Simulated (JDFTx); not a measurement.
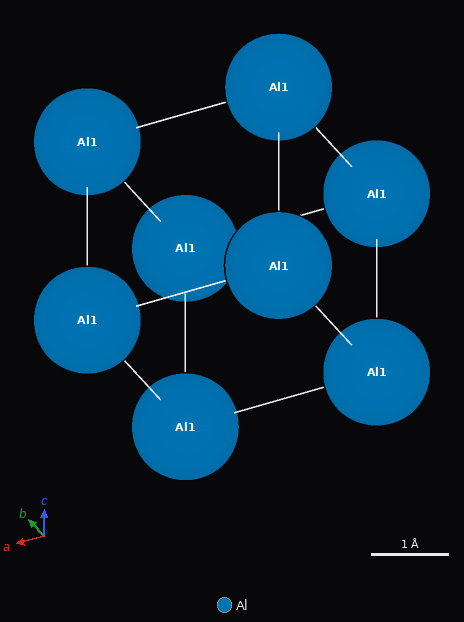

Fig. 1: The structure as given in the input (spheres-only view of the cell of the calculation, seen at an oblique angle; atoms are numbered from 1 in the order of the input). An atom can appear more than once, as a periodic image.

## Wannier calculation of Al

The run: wannier calculation of Al (Pm-3m, 1 atom in the cell). Method and program: Kohn-Sham DFT of a periodic cell, PBEsol, PseudoDojo-SR-LDA-0.4.1-standard, no spin polarisation (JDFTx 1.7.0 (patched build)).

The structure was built on a prototype by a generator; it need not be a known phase.

The input
```
lattice \
    2.7924864796     0.0000000000     0.0000000000 \
    0.0000000000     2.7924864796     0.0000000000 \
    0.0000000000     0.0000000000     2.7924864796
latt-scale 1.889726124626 1.889726124626 1.889726124626
coords-type Lattice
ion Al     0.0000000000     0.0000000000     0.0000000000 1

ion-species pseudo/Al.upf
elec-cutoff 25
elec-ex-corr gga-PBEsol
kpoint 0.5 0.5 0.5 1
kpoint-folding 5 5 5
elec-smearing Fermi 0.00036749322
elec-n-bands 14
forces-output-coords Cartesian

wannier-initial-state run.$VAR
wannier-dump-name wannier.$VAR
wannier localizationMeasure FiniteDifference addAtomicOrbitals yes ignorePtillGroup 12 projectionThresholds 0.2 0.8 saveWfnsRealSpace no
wannier-minimize nIterations 1000 energyDiffThreshold 1e-6
```

Launched with:
```bash
wannier -c 1 -i wannier.in -o wannier.out
```

What the program printed
```
*************** JDFTx 1.7.0 (patched build) ***************

Input parsed successfully to the following command list (including defaults):
[... the input with its defaults ...]

---------- Setting up symmetries ----------

Found 48 point-group symmetries of the bravais lattice
Found 48 space-group symmetries with basis
Applied RMS atom displacement 0 bohrs to make symmetries exact.

---------- Initializing the Grid ----------
R =
[      5.27703            0            0  ]
[            0      5.27703            0  ]
[            0            0      5.27703  ]
unit cell volume = 146.95
G =
[    1.19067          0          0  ]
[          0    1.19067          0  ]
[          0          0    1.19067  ]
Minimum fftbox size, Smin = [  24  24  24  ]
Chosen fftbox size, S = [  24  24  24  ]

---------- Exchange Correlation functional ----------
Initalized PBEsol GGA exchange.
Initalized PBEsol GGA correlation.

---------- Setting up pseudopotentials ----------
Width of ionic core gaussian charges (only for fluid interactions / plotting) set to 0

Reading pseudopotential file 'pseudo/Al.upf':
  'Al' pseudopotential, 'SLA  PW   NOGX NOGC' functional
  WARNING: this pseudopotential is for another kind of functional than that of the calculation, 'gga-PBEsol'.
  Generated using ONCVPSP code by D. R. Hamann
  3 valence electrons, 2 orbitals, 6 projectors, 1001 radial grid points, with lMax = 2
    3S    l: 0   occupation:  2.0   eigenvalue: -0.287752
    3P    l: 1   occupation:  1.0   eigenvalue: -0.102308
  Core radius for overlap checks: 1.74 bohrs.

Initialized 1 species with 1 total atoms.

Folded 1 k-points by 5x5x5 to 125 k-points.

---------- Setting up k-points, bands, fillings ----------
Reduced to 10 k-points under symmetry.
Computing the number of bands and number of electrons
Reading initial fillings from 'run.fillings'.
nElectrons:   3.000000   nBands: 14   nStates: 10

----- Setting up reduced wavefunction bases (one per k-point) -----
average nbasis = 875.456 , ideal nbasis = 877.352

---------- Setting up ewald sum ----------
Optimum gaussian width for ewald sums = 2.105232 bohr.
Real space sum over 1331 unit cells with max indices [  5  5  5  ]
Reciprocal space sum over 1331 terms with max indices [  5  5  5  ]

---------- Allocating electronic variables ----------
Reading eigenvalues from 'run.eigenvals'.
Initializing wave functions:  reading from 'run.wfns'

----- Initializing Supercell corresponding to k-point mesh -----
Lattice vector linear combinations in supercell:
[   5   0   0  ]
[   0   5   0  ]
[   0   0   5  ]
Supercell lattice vectors:
[  26.3852  0  0  ]
[  0  26.3852  0  ]
[  0  0  26.3852  ]

---------- Initializing Wannier Function solver ----------

Adding atomic orbitals as trial orbitals (ignoring semicore orbitals):
  Added 4 orbitals each for 1 Al atoms.
  Ignored 0 semicore bands overall.
  Ignored 0 outer-p bands overall.

---------- Initializing supercell grid for Wannier functions ----------
Setting up finite difference formula on k-mesh ... found a 6 neighbour formula.
nbasis = 1365 for k = [   0.000   0.000   0.000  ]

Computing initial overlaps ... done.
WannierMinimize: Iter:   0  Omega:  5.322452181465080e+01  |grad|_K:  3.374e+01
WannierMinimize: Iter:   1  Omega:  4.519228245621925e+01  |grad|_K:  5.432e+00  alpha:  9.568e-02  linmin:  8.088e-01
WannierMinimize: Iter:   2  Omega:  4.326442033957196e+01  |grad|_K:  4.022e+00  alpha:  1.000e+00  linmin: -9.049e-01
WannierMinimize: Iter:   3  Omega:  3.919832709033656e+01  |grad|_K:  5.698e+00  alpha:  1.000e+00  linmin: -2.883e-01
WannierMinimize: Iter:   4  Omega:  3.841854038054812e+01  |grad|_K:  3.645e+00  alpha:  1.000e+00  linmin:  5.659e-01
WannierMinimize: Iter:   5  Omega:  3.598146784398502e+01  |grad|_K:  2.517e+00  alpha:  1.000e+00  linmin: -3.301e-01
WannierMinimize: Iter:   6  Omega:  3.548517893843706e+01  |grad|_K:  1.702e+00  alpha:  3.809e-01  linmin: -3.325e-02
WannierMinimize: Iter:   7  Omega:  3.504879830561779e+01  |grad|_K:  1.311e+00  alpha:  1.000e+00  linmin: -6.367e-01
WannierMinimize: Iter:   8  Omega:  3.475619857610140e+01  |grad|_K:  1.949e+00  alpha:  1.000e+00  linmin:  4.242e-01
WannierMinimize: Iter:   9  Omega:  3.443646770386711e+01  |grad|_K:  1.220e+00  alpha:  1.000e+00  linmin:  2.805e-01
[... 79 further cycles ...]
WannierMinimize: Iter:  89  Omega:  3.413853819986188e+01  |grad|_K:  3.709e-02  alpha:  1.000e+00  linmin: -3.183e-02
WannierMinimize: Iter:  90  Omega:  3.413853499163935e+01  |grad|_K:  2.058e-02  alpha:  1.000e+00  linmin: -6.848e-02
WannierMinimize: Iter:  91  Omega:  3.413853176308769e+01  |grad|_K:  3.472e-02  alpha:  1.000e+00  linmin: -4.680e-02
WannierMinimize: Iter:  92  Omega:  3.413852791256848e+01  |grad|_K:  5.334e-02  alpha:  1.000e+00  linmin: -4.447e-02
WannierMinimize: Iter:  93  Omega:  3.413851878255977e+01  |grad|_K:  7.164e-02  alpha:  1.000e+00  linmin: -2.614e-02
WannierMinimize: Iter:  94  Omega:  3.413851304242527e+01  |grad|_K:  8.780e-02  alpha:  1.000e+00  linmin:  1.185e-02
WannierMinimize: Iter:  95  Omega:  3.413850615358652e+01  |grad|_K:  3.203e-02  alpha:  1.000e+00  linmin: -2.480e-02
WannierMinimize: Iter:  96  Omega:  3.413850435929688e+01  |grad|_K:  1.122e-02  alpha:  1.000e+00  linmin: -1.731e-01
WannierMinimize: Iter:  97  Omega:  3.413850363452173e+01  |grad|_K:  1.665e-02  alpha:  1.000e+00  linmin: -1.141e-01
WannierMinimize: Iter:  98  Omega:  3.413850291545246e+01  |grad|_K:  2.222e-02  alpha:  1.000e+00  linmin: -9.242e-02
WannierMinimize: Converged (|Delta Omega|<1.000000e-06 for 2 iters).

Optimum spread:
	Omega:  3.413850291545246e+01
	OmegaI: 2.558225215287480e+01

Centers in lattice coords:
	[ 0.00531412 7.79239e-07 1.75083e-07 ] spread: 6.71128 bohr^2
	[ 2.01282e-05 -6.62493e-06 5.89238e-09 ] spread: 9.1407 bohr^2
	[ 2.01355e-05 2.66996e-08 1.09312e-06 ] spread: 9.14065 bohr^2
	[ -0.0132761 2.83367e-08 2.60941e-09 ] spread: 9.14587 bohr^2
Dumping 'wannier.mlwfH' ... done. Relative discarded imaginary part: 1.103654e-03
Done!
```

Results in brief

| quantity | value |
| --- | --- |
| outcome | converged |
| space group (tolerance 0.01 Å) | Pm-3m (221) |
| hardware | 1 thread of Arm Neoverse V1, 24 GiB of memory available, shared host |
| wall time | 0.68 s |
| peak memory | 0.05 GiB |

Notes on the run: WARNING: this pseudopotential is for another kind of functional than that of the calculation, 'gga-PBEsol'. Points of doubt noted for this run: coarse mesh; may be a local minimum.
